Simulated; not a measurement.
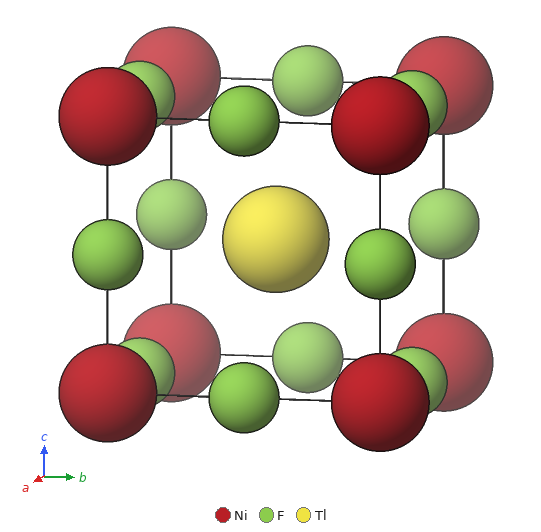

Structure drawing (spheres-only), viewed slightly off an axis. One simulation cell is framed, with atoms on its boundary repeated.

```yaml
crystal:
  lattice:
    - [4.07845, 0.00000, 0.00000]
    - [0.00000, 4.07845, 0.00000]
    - [0.00000, 0.00000, 4.07845]
  atoms:
    - { symbol: Ni, position: [0.00000, 0.00000, 0.00000] }
    - { symbol: F, position: [0.50000, 0.00000, 0.00000] }
    - { symbol: F, position: [0.00000, 0.50000, 0.00000] }
    - { symbol: F, position: [0.00000, 0.00000, 0.50000] }
    - { symbol: Tl, position: [0.50000, 0.50000, 0.50000] }
```

Level of theory and settings: DFT, PAW plane waves, PBE, a kinetic-energy cutoff of 420 eV, a 6×6×6 mesh of k-points, Fermi-Dirac smearing of 0.1 eV, collinear spins. The state is ferromagnetic.

**What net charge does each kind of atom have (Bader)?**

Tl +0.87 e; Ni +1.40 e; F -0.76 e.

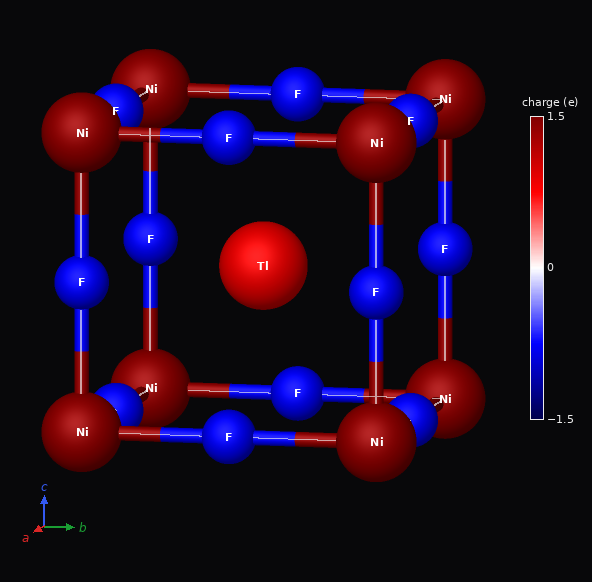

The atoms coloured by those charges.

The geometry is that of a generated cell, made by putting these elements into a known structure type (the compound may or may not exist in this form), without relaxation. An electronic-structure calculation with the program was run on it.

At this level of theory the cell isn't at rest (compressed, at 5 GPa), so its distances can differ from those at equilibrium, the more so the softer the solid, and its magnetic state may change on relaxation.

The run behind this (5 atoms in its input) needed 37 s (wall time) on one thread (processor not recorded). The program was a development build.
